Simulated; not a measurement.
Given this structure, the geometry relaxed with DFT PBE, scalar-relativistic, plane waves, PAW; the starting structure was generated, so it need not be a known form of this composition, written in its standard cell:

```yaml
crystal:
  lattice:
    - [8.79164, 0.00000, 0.00000]
    - [-4.39582, 7.61378, 0.00000]
    - [0.00000, 0.00000, 5.25972]
  atoms:
    - { symbol: Cs, position: [0.33333, 0.66667, 0.50000] }
    - { symbol: Cs, position: [0.00000, 0.00000, 0.00000] }
    - { symbol: Cs, position: [0.66667, 0.33333, 0.50000] }
```

What does the kinematic electron diffraction pattern along [102] look like at 100 kV (B = 0.5 Å²)?

Answer. The spots form a rectangular net whose two shortest vectors correspond to d = 7.61 Å and 3.37 Å, 90.0° apart. They are 0 -1 0 (itself too weak to see) and -2 1 1. The pattern has symmetry 2mm. Reflections such as 0 1 0, 0 2 0, 0 4 0 are allowed by the space group alone, but for these atoms absent or too weak to see.

Strongest reflections with d > 0.97 Å, one of each family (|F|² from tabulated Gaussian fits of the electron scattering factors, times a small damping for the curvature of the Ewald sphere):

```
    hkl  d (Å)  I (strongest = 100)
  0 3 0  2.538                  100
 2 0 -1  3.084                   60
 2 1 -1  2.525                   44
4 -2 -2  1.686                   43
 4 1 -2  1.405                   28
  0 6 0  1.269                   21
```

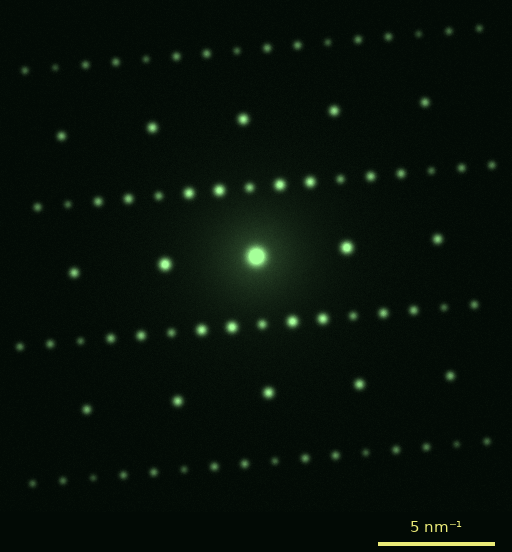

Calculated pattern, seen from the source side with [102] pointing towards the source.

The PBE cell relaxation behind this (3 atoms in its input) took 2.8 min of wall time on one thread (processor not recorded). The program was a development build.
